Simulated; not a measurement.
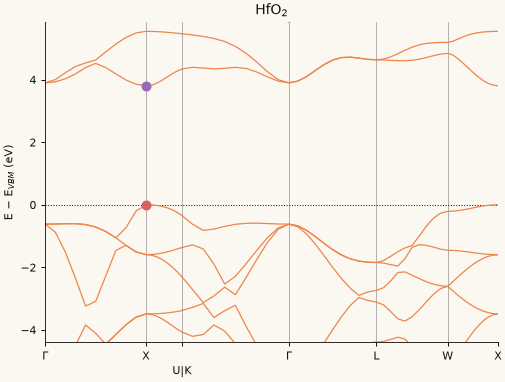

What does this figure show?

Band structure of fluorite-type HfO2, space group Fm-3m, 3 atoms in the primitive cell, relaxed with r2SCAN (cubic a = 5.058 Å). Level of theory: PBE, built-in PAW set, no spin polarisation, no spin-orbit coupling, 8×8×8 k mesh, 420 eV cutoff. Energies are counted from the top of the valence band.

The material is gapped. The gap along this path is 3.80 eV and direct: both edges lie at X. At Γ the lowest conduction band lies only 0.09 eV higher. The top valence level at X is a single band, not degenerate (spin aside). The top valence band spans 1.8 eV and the lowest conduction band 1.0 eV. The direct gaps are 4.52 eV at Γ, 6.48 eV at L and 3.80 eV at X.

Spin-orbit coupling is left out, which matters for Hf. LDA, GGA and most meta-GGA functionals understate gaps. The cell is at 6 GPa in this functional. The usual form of HfO2 is monoclinic (baddeleyite).

Run time: the PBE band structure behind this (3 atoms in its input) took 0.81 s of wall time on 4 threads of Arm Neoverse V1, with a peak memory of 0.31 GiB. The host was shared, so the time is rough. The program was a development build.
